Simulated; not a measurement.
Single-point calculation of Be10S10

Be10S10 (slab, 20 atoms in the cell), computed with DFT, HSE06, PAW, plane waves (unnamed code).

The structure is a generated slab. Figures and captions count atoms from 1; the log counts them from 0 in places.

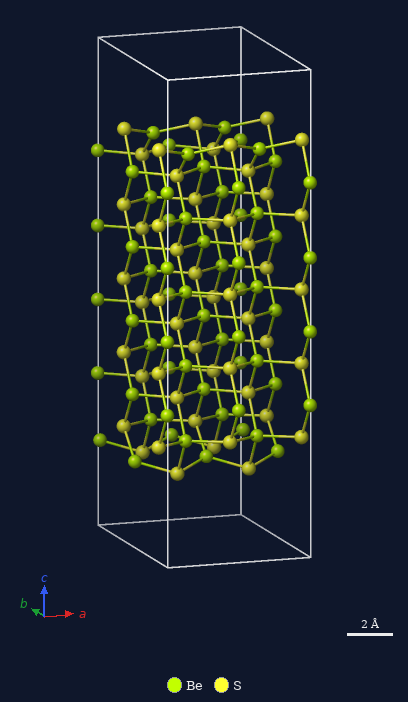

**Figure 1.** The structure as given in the input (ball-and-stick view of the 2 × 2 repeat of the cell, with the vacuum cut short, seen slightly off an axis).

## Input
```yaml
crystal:
  lattice:
    - [2.418998, -2.418998, 0.000000]
    - [0.000000, 0.000000, 4.837997]
    - [-20.077881, -20.077881, 0.000000]
  atoms:
    - { symbol: Be, position: [0.999651, 0.011471, 0.713112] }
    - { symbol: Be, position: [0.999499, 0.009050, 0.470019] }
    - { symbol: Be, position: [0.999479, 0.942046, 0.242710] }
    - { symbol: Be, position: [0.999586, 0.009606, 0.590600] }
    - { symbol: Be, position: [0.999410, 0.009228, 0.349959] }
    - { symbol: Be, position: [0.499628, 0.509203, 0.650093] }
    - { symbol: Be, position: [0.499436, 0.509618, 0.409454] }
    - { symbol: Be, position: [0.499623, 0.442006, 0.757347] }
    - { symbol: Be, position: [0.499525, 0.509061, 0.530032] }
    - { symbol: Be, position: [0.499367, 0.511499, 0.286948] }
    - { symbol: S, position: [0.999618, 0.257602, 0.651057] }
    - { symbol: S, position: [0.999434, 0.259469, 0.409842] }
    - { symbol: S, position: [0.999610, 0.247256, 0.774650] }
    - { symbol: S, position: [0.999518, 0.259162, 0.530238] }
    - { symbol: S, position: [0.999367, 0.261116, 0.289294] }
    - { symbol: S, position: [0.499589, 0.759441, 0.590213] }
    - { symbol: S, position: [0.499411, 0.757619, 0.349002] }
    - { symbol: S, position: [0.499648, 0.761056, 0.710758] }
    - { symbol: S, position: [0.499492, 0.759169, 0.469817] }
    - { symbol: S, position: [0.499469, 0.747287, 0.225416] }
kpoints:
  mp_grid: { grid: [4, 3, 1] }
hamiltonian:
  xc: hse06
scf:
  occupations: { method: fermi_dirac, width: 0.01 }
output:
  forces: true
  eigenvalues: true
  populations: true
  eigenstates: { kpoints: [[0, 0, 0]], e_range: [-4.0, 4.0], localisation: true }
```

Hardware: 8 threads of Arm Neoverse-V1, 18 GiB of memory available, shared host.

Run as:
```bash
dft run in.yaml --threads 8 --pin off --max-ram 17100MiB --runs-dir r --events-out ev --progress --plain
```

## Log
```
Pseudopotentials: kind: paw
Functional definition: HSE06
  parameter a = 0.25
  parameter omega = 0.11/bohr
  exchange = pbe_x - a*pbe_x_sr(omega) + a*exact_x_sr(omega)
  correlation = pbe_c
Crystal: 20 atoms, lattice volume = 469.947 Å³
Basis set: ecut = 420 eV, 9105 PW (Γ), exchange–correlation on 48×72×384 points (8 copies of the dense FFT grid, shifted against one another)
Bands: 60, of which v1, the nominal top of the filled ones, is band 40 counted from 1 (39 counted from 0)
Symmetry: 1 space group operations
Space group: P1 (ITA 1), of the structure as read, at distance tolerance 7.8e-5 Å
k-points: 7 of 12 (time reversal used)
Non-local potential: Be, projectors of the file, l = 0: 2, l = 1: 2, l = 2: 1
Non-local potential: S, projectors of the file, l = 0: 2, l = 1: 2, l = 2: 2
PAW form: soft (Blöchl's): semilocal exchange-correlation on the pseudo side does not see the compensation charge
PAW frozen core: Be, regenerated for the run's functional, and the local potential with it (the file was generated under x = pbe(κ = 0.804, μ = 0.2195149727645171), c = pbe(β = 0.06672455060314922))
PAW frozen core: S, regenerated for the run's functional, and the local potential with it (the file was generated under x = pbe(κ = 0.804, μ = 0.2195149727645171), c = pbe(β = 0.06672455060314922))
PAW one-centre angular grid: Be, 110 points (default); XC on 64 Gauss nodes
PAW one-centre angular grid: S, 110 points (default); XC on 64 Gauss nodes
Initial density: superposition of atomic densities (neutral atoms: chi_scale 0, normalization atom), corrected by the library's trained network
Initial wavefunctions: pseudopotential atomic-orbital guess
Functional: x = pbe(κ = 0.804, μ = 0.2195149727645171), c = pbe(β = 0.06672455060314922), warm-up for x = pbe(κ = 0.804, μ = 0.2195149727645171) + 0.25 (exact − pbe) at short range (hse, ω = 0.20786987370883472 Å⁻¹), c = pbe(β = 0.06672455060314922); HSE06 as pw.x's `hse` composes it (authors' and Libxc's form: `xc: wpbeh`)
SCF iter   1: F=—  HF=-9968.197998 eV  |F-HF|=—  |Δ(HF+E_count)|=         —  Δρ=1.15e-3  dr2=2.16e-2  ethr=1.77e-3  ⟨swp⟩=13.6  Hψ=2682  notcnv=0
preconditioner: auto → none  [insulator: Δε(μ)=2.774 eV  Ē_g=10.949 eV  σ=0.010 eV  W_gap=1.00  n_scr=62 (ndim 8)  ℏωp=15.3 eV  f_vac=0.356  D(μ)=0.00/eV (n_scr^D=0)]
SCF iter   2: F=—  HF=-9968.196455 eV  |F-HF|=—  |Δ(HF+E_count)|=   1.54e-3  Δρ=9.36e-4  dr2=1.84e-2  ethr=2.70e-5  ⟨swp⟩=8.0  Hψ=1598  notcnv=0  defer=11
iter 3 solved again at ethr=2.20e-6 eV; its pass at ethr=2.29e-5 eV (dr2=1.76e-3 eV) is discarded
SCF iter   3: F=—  HF=-9968.193426 eV  |F-HF|=—  |Δ(HF+E_count)|=   3.03e-3  Δρ=3.91e-4  dr2=1.77e-3  ethr=2.20e-6  ⟨swp⟩=2.3  Hψ=2053  notcnv=0  defer=4
SCF iter   4: F=—  HF=-9968.194196 eV  |F-HF|=—  |Δ(HF+E_count)|=   7.71e-4  Δρ=1.98e-4  dr2=9.54e-4  ethr=2.20e-6  ⟨swp⟩=7.1  Hψ=1244  notcnv=0
SCF iter   5: F=-9968.194408 eV  HF=-9968.194323 eV  |F-HF|=8.41e-5  |Δ(HF+E_count)|=   1.27e-4  Δρ=9.80e-5  dr2=6.47e-5  ethr=1.19e-6  ⟨swp⟩=7.1  Hψ=1136  notcnv=0
SCF 1 stopped early in 5 iterations: F = -9968.194408 eV  dr2 = 6.47e-5
  greatest PAW one-centre occupation: 0.855 electrons in one spin orbital (limit 2), on the S atom at site 19 (counted from 0), in its partial waves of l = 0
Initial density: handed on by an earlier stage of this run
Initial wavefunctions: those handed on with the density
Functional: x = pbe(κ = 0.804, μ = 0.2195149727645171) + 0.25 (exact − pbe) at short range (hse, ω = 0.20786987370883472 Å⁻¹), c = pbe(β = 0.06672455060314922); HSE06 as pw.x's `hse` composes it (authors' and Libxc's form: `xc: wpbeh`)
Exchange kernel: α = 0.2500, screened, ω = 0.2079 Å⁻¹, Wigner–Seitz truncation, v(0) = 1027.3737 eV·Å³, q-mesh 4×3×1, nearest image of the exchange supercell L = 13.68 Å, pair-density grid 15×20×108, without the augmentation charges, whose exchange is taken in its separable form by FFT convolution over the k-point mesh (sized by the pseudopotential files, 24×36×192 at the most), smooth part of the
Frozen-core exchange: fock
SCF iter   1: F=—  HF=-9976.255119 eV  |F-HF|=—  |Δ(HF+E_count)|=         —  Δρ=2.59e-3  dr2=2.58e-2  ethr=8.09e-7  ⟨swp⟩=14.7  Hψ=2648  notcnv=0
preconditioner: auto → none  [insulator: Δε(μ)=3.742 eV  Ē_g=12.583 eV  σ=0.010 eV  W_gap=1.00  n_scr=62 (ndim 8)  ℏωp=15.3 eV  f_vac=0.355  D(μ)=0.00/eV (n_scr^D=0)]
SCF iter   2: F=—  HF=-9976.246140 eV  |F-HF|=—  |Δ(HF+E_count)|=   8.98e-3  Δρ=1.20e-3  dr2=7.58e-3  ethr=8.09e-7  ⟨swp⟩=6.1  Hψ=1554  notcnv=0  defer=1
SCF iter   3: F=—  HF=-9976.245994 eV  |F-HF|=—  |Δ(HF+E_count)|=   1.47e-4  Δρ=5.10e-4  dr2=1.12e-2  ethr=8.09e-7  ⟨swp⟩=6.6  Hψ=1608  notcnv=0
SCF iter   4: F=—  HF=-9976.244086 eV  |F-HF|=—  |Δ(HF+E_count)|=   1.91e-3  Δρ=1.32e-4  dr2=1.49e-3  ethr=8.09e-7  ⟨swp⟩=6.0  Hψ=1425  notcnv=0
SCF iter   5: F=—  HF=-9976.261282 eV  |F-HF|=—  |Δ(HF+E_count)|=   1.72e-2  Δρ=3.05e-4  dr2=3.61e-4  ethr=2.66e-7  ⟨swp⟩=6.9  Hψ=1621  notcnv=0  defer=4
SCF iter   6: F=—  HF=-9976.261187 eV  |F-HF|=—  |Δ(HF+E_count)|=   9.52e-5  Δρ=8.02e-5  dr2=3.69e-5  ethr=2.66e-7  ⟨swp⟩=3.3  Hψ=845  notcnv=0  defer=2
SCF iter   7: F=—  HF=-9976.261184 eV  |F-HF|=—  |Δ(HF+E_count)|=   3.46e-6  Δρ=2.42e-5  dr2=3.61e-5  ethr=3.34e-8  ⟨swp⟩=3.3  Hψ=888  notcnv=0  defer=2
SCF iter   8: F=—  HF=-9976.261432 eV  |F-HF|=—  |Δ(HF+E_count)|=   2.49e-4  Δρ=4.46e-5  dr2=1.18e-5  ethr=1.21e-8  ⟨swp⟩=5.9  Hψ=1326  notcnv=0  defer=4
SCF iter   9: F=-9976.261429 eV  HF=-9976.261429 eV  |F-HF|=3.24e-7  |Δ(HF+E_count)|=   2.86e-6  Δρ=5.35e-6  dr2=7.28e-7  ethr=1.21e-8  ⟨swp⟩=3.3  Hψ=849  notcnv=0  defer=2
SCF 2 stopped early in 9 iterations: F = -9976.261429 eV  dr2 = 7.28e-7
  Residual-converged pass: ⟨swp⟩=4.0  Hψ=1080  notcnv=0  max |occ|·‖R‖ = 6.6e-6 eV (tolerance 6.7e-6 eV)  dr2=7.29e-7  dr2_onsite=2.54e-9  max |Δocc| = 0.0e0
  greatest PAW one-centre occupation: 0.861 electrons in one spin orbital (limit 2), on the S atom at site 19 (counted from 0), in its partial waves of l = 0
hybrid outer 1: dexx = +1.893e-2 eV, tail = 1.39e-5 eV
SCF iter   1: F=—  HF=-9976.261361 eV  |F-HF|=—  |Δ(HF+E_count)|=         —  Δρ=1.57e-5  dr2=9.78e-7  ethr=8.70e-8  ⟨swp⟩=11.1  Hψ=1404  notcnv=0
preconditioner: auto → none  [insulator: Δε(μ)=3.777 eV  Ē_g=12.586 eV  σ=0.010 eV  W_gap=1.00  n_scr=62 (ndim 8)  ℏωp=15.3 eV  f_vac=0.356  D(μ)=0.00/eV (n_scr^D=0)]
SCF iter   2: F=—  HF=-9976.261361 eV  |F-HF|=—  |Δ(HF+E_count)|=   2.91e-7  Δρ=7.16e-6  dr2=9.99e-8  ethr=1.09e-9  ⟨swp⟩=3.0  Hψ=882  notcnv=0
SCF iter   3: F=—  HF=-9976.261361 eV  |F-HF|=—  |Δ(HF+E_count)|=   1.62e-7  Δρ=1.74e-6  dr2=1.17e-8  ethr=1.01e-10  ⟨swp⟩=6.1  Hψ=1122  notcnv=0  defer=21
SCF iter   4: F=-9976.261361 eV  HF=-9976.261361 eV  |F-HF|=1.99e-9  |Δ(HF+E_count)|=  6.02e-10  Δρ=4.81e-7  dr2=2.60e-9  ethr=1.27e-11  ⟨swp⟩=3.9  Hψ=1031  notcnv=0  defer=17
SCF 3 converged in 4 iterations: F = -9976.261361 eV  dr2 = 2.60e-9
  Residual-converged pass: ⟨swp⟩=2.7  Hψ=722  notcnv=0  max |occ|·‖R‖ = 1.4e-6 eV (tolerance 1.4e-6 eV)  dr2=2.63e-9  dr2_onsite=5.11e-11  max |Δocc| = 0.0e0
```

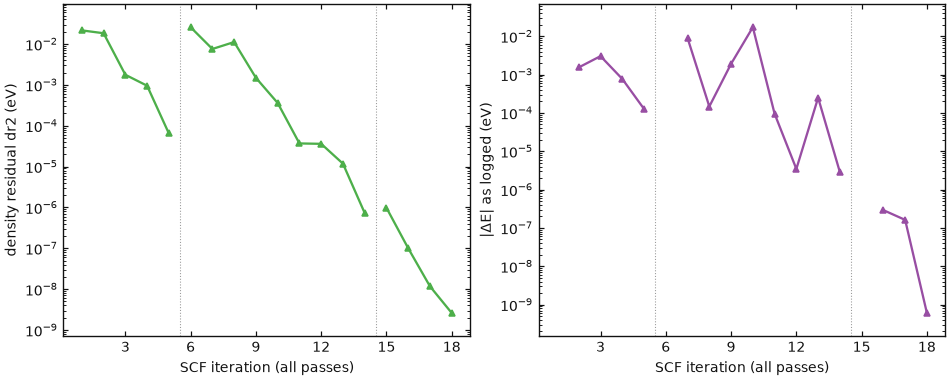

**Figure 2.** Convergence of the self-consistent field: density residual dr2 and size of the energy change against the SCF iteration. The run starts with a semilocal functional; after that each stretch between dotted lines is one SCF of the hybrid functional between two exact rebuilds of the exchange operator by the outer loop. Early passes are stopped at a loose threshold. The passes take 5, 9 and 4 iterations.

```
hybrid outer 2: dexx = +2.474e-7 eV, tail = 8.76e-9 eV, Δε = 5.14e-4 eV (about 1.31e-5 eV left of the loop's levels), ΔF = 1.45e-3 eV/Å (tail 3.20e-4)
NSCF: frozen V_eff on 1 k-points
hybrid SCF converged: 2 outer / 13 inner (+5 warm-up), last move |dexx| = 2.47e-7 eV, tail = 8.76e-9 eV
Stability not checked: this state was not tested for a lower state beside it, because the functional holds exact exchange (a hybrid, or Hartree-Fock), whose exchange loop this test does not read (fock_operator; see scf.lower_state_search)
Free energy (F): -9976.261361 eV
Harris-Foulkes:  -9976.261361 eV  (|F-HF|=1.99e-9)
Internal energy: -9976.261361 eV  (E = F + TS)
E sigma→0 (E₀):  -9976.261361 eV
Fermi energy:    1.890141 eV
--- Per-component energies (eV) ---
  E_band       = -439.158740
  E_kinetic    = 1278.754298
  E_local      = -27450.008216  (includes V_loc(G=0)·N_el)
  E_nonlocal   = 326.501881
  E_hartree    = 13323.984144
  E_xc         = -945.668049
  E_vxc        = -877.057339  (∫ρ·V_xc dr)
  E_exx        = -142.478555  (= α·E_x^exact, valence–valence)
  E_paw        = -6690.016108  (= ΣΔE_a)
  E_vpaw       = -80.362110  (= ΣTr[D̂ρ^β])
  E_aug_tail   = 0.000012  (compensation charges beyond the density's cutoff)
  E_ewald      = 10323.688389
  E_core_change = -1.019156  (= ΣΔE_core)
  E_smearing   = -0.000000  (= −TS)
  E_closure    = -0.000000  (closes the sum)
  Σ components = -9976.261361   (vs F -9976.261361, Δ=0.00e0)
--- Forces (eV/Å), atoms counted from 1 ---
  atom   1  Be    -0.02541119    -0.02499496    -0.03326209
  atom   2  Be    -0.00023774     0.00013861    -0.00739817
  atom   3  Be     0.06183113     0.06271094    -0.00866560
  atom   4  Be     0.00014427     0.00017615    -0.01540753
  atom   5  Be    -0.00278367    -0.00285137     0.00233512
  atom   6  Be     0.00221954     0.00268634     0.00192169
  atom   7  Be    -0.00074769    -0.00074809    -0.01529582
  atom   8  Be    -0.06283330    -0.06222437    -0.00891958
  atom   9  Be    -0.00078973    -0.00063298    -0.00848734
  atom  10  Be     0.02533949     0.02481739    -0.03288107
  atom  11  S      0.00190102     0.00160343     0.02313948
  atom  12  S      0.00026772    -0.00012069     0.00519126
  atom  13  S      0.02549179     0.02444195     0.06456139
  atom  14  S     -0.00046862    -0.00108768     0.01039365
  atom  15  S      0.00673675     0.00544610    -0.04225009
  atom  16  S      0.00019359     0.00056824     0.00624134
  atom  17  S     -0.00110606    -0.00100812     0.02406316
  atom  18  S     -0.00711653    -0.00673491    -0.04044783
  atom  19  S      0.00140384     0.00137174     0.01027518
  atom  20  S     -0.02402129    -0.02355606     0.06488946
  max |Σ_I F_I| component: 1.33e-5 eV/Å
--- Band table (eV; the first three rows and the last of 7) ---
  k-point 0: bands = ["-15.0184", "-14.7849", "-14.4225", "-13.9478", "-13.4207", "-12.9970", "-12.7485", "-12.6828", "-12.5306", "-12.5278", "-5.4764", "-5.2608", "-4.9424", "-4.8869", "-4.7713", "-4.2211", "-4.2185", "-4.1276", "-3.3946", "-3.3710", "-3.2451", "-2.8097", "-2.7344", "-2.6157", "-2.4104", "-2.3127", "-2.1925", "-1.8965", "-1.5334", "-1.4084", "-1.3369", "-0.9456", "-0.7446", "-0.5600", "-0.5359", "-0.2723", "-0.1916", "-0.0849", "-0.0773", "0.0049", "4.2560", "4.7477", "5.3970", "5.9019", "5.9312", "6.1031", "6.3420", "6.7038", "6.8214", "6.9931", "6.9989", "7.0436", "7.2640", "7.2722", "7.2745", "7.3287", "7.3923", "7.4981", "7.6695", "7.7466"]
  k-point 1: bands = ["-14.5656", "-14.3592", "-14.0532", "-13.6867", "-13.4341", "-13.3715", "-13.2884", "-13.2227", "-12.8112", "-12.8098", "-6.0150", "-5.9451", "-5.4982", "-5.2987", "-4.7849", "-4.5113", "-4.1614", "-3.4535", "-2.7762", "-2.5012", "-2.4410", "-2.2892", "-2.2147", "-2.1266", "-1.9693", "-1.8847", "-1.6490", "-1.5740", "-1.2976", "-1.2681", "-1.2519", "-1.0181", "-0.9549", "-0.9510", "-0.9149", "-0.8896", "-0.8768", "-0.7368", "-0.4882", "-0.4399", "5.0272", "5.4215", "5.9141", "6.0749", "6.2933", "6.5261", "6.6922", "6.7750", "6.8850", "6.9024", "7.1257", "7.1768", "7.2280", "7.4108", "7.7885", "7.8288", "7.8958", "7.9367", "7.9649", "7.9957"]
  k-point 2: bands = ["-14.5116", "-14.2938", "-13.9620", "-13.5383", "-13.0868", "-12.7637", "-12.6752", "-12.6492", "-12.3800", "-12.3793", "-4.9726", "-4.8659", "-4.8423", "-4.7819", "-4.4920", "-4.3916", "-4.2869", "-4.1728", "-4.0851", "-3.8052", "-3.6495", "-3.2679", "-3.2446", "-3.1304", "-3.1116", "-2.7647", "-2.6430", "-2.4858", "-2.4647", "-2.3722", "-2.3296", "-2.1656", "-1.9041", "-1.9018", "-1.5512", "-1.4710", "-1.2240", "-1.0812", "-0.7571", "-0.3882", "4.9860", "5.0572", "5.5658", "5.7386", "6.0255", "6.1069", "6.5570", "6.7358", "6.8182", "6.9948", "7.1588", "7.4258", "7.4698", "7.7146", "7.8726", "7.8752", "8.1448", "8.2181", "8.4513", "8.7077"]
  k-point 6: bands = ["-13.2831", "-13.2830", "-13.1352", "-13.1351", "-12.9312", "-12.9310", "-12.7342", "-12.7340", "-12.1940", "-12.1932", "-6.0514", "-6.0511", "-5.8247", "-5.8246", "-5.4559", "-5.4557", "-5.0843", "-5.0838", "-4.7851", "-4.7845", "-3.7499", "-3.7495", "-3.5370", "-3.5369", "-3.0935", "-3.0933", "-2.7943", "-2.7940", "-2.4538", "-2.4537", "-2.1162", "-2.1160", "-1.7510", "-1.7506", "-1.6239", "-1.6237", "-1.3214", "-1.3208", "-0.7388", "-0.7385", "5.0343", "5.0347", "6.1422", "6.1429", "6.2761", "6.2765", "6.6494", "6.6497", "7.0066", "7.0068", "7.4461", "7.4463", "7.9865", "7.9867", "8.1771", "8.1776", "8.4960", "8.4962", "8.8732", "8.8734"]
--- Löwdin populations: 20 sites ---
  site symbol       q [e]
     0     Be      0.5984
     1     Be      0.5903
     2     Be      0.5845
     3     Be      0.5908
     4     Be      0.5937
     5     Be      0.5937
     6     Be      0.5908
     7     Be      0.5845
     8     Be      0.5903
     9     Be      0.5983
    10      S      7.1073
    11      S      7.1067
    12      S      7.1047
    13      S      7.1071
    14      S      7.1027
    15      S      7.1067
    16      S      7.1073
    17      S      7.1028
    18      S      7.1071
    19      S      7.1047
  spilling = 0.037847 (of n_electrons = 80.000000)
```

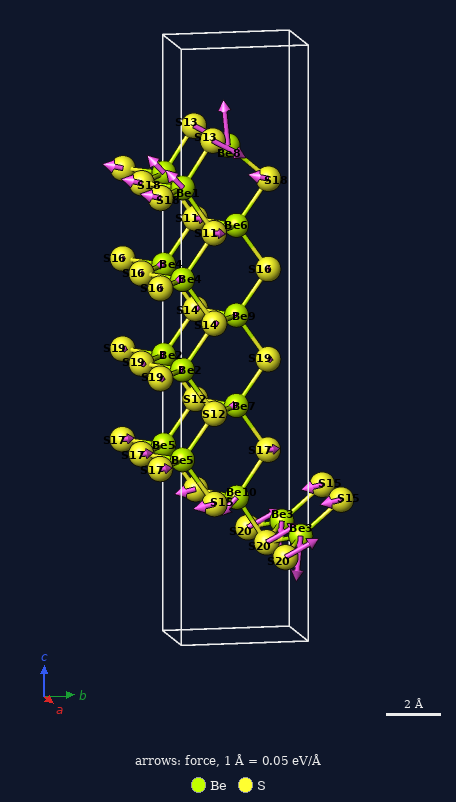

**Figure 3.** Forces on the atoms as pink arrows (ball-and-stick view of the cell of the calculation, with the vacuum cut short, seen slightly off an axis; bonded neighbours outside the cell are drawn too; atoms are numbered from 1 in the order of the input); the smallest are left out. The largest act on Be3, Be8 (0.09 eV/Å); S13, S20 (0.07 eV/Å); Be1, Be10 (0.05 eV/Å); S15, S18 (0.04 eV/Å). The geometry is not a stationary point of this energy.

## Results in brief

| quantity | value |
| --- | --- |
| outcome | converged |
| electrons treated | 80 |
| free energy | −9976.2614 eV |
| Fermi energy | 1.890 eV |
| largest force (length of the vector) | 0.089 eV/Å |
| wall time | 1.7 min (CPU time 12 min) |
| peak memory | 6.7 GiB |
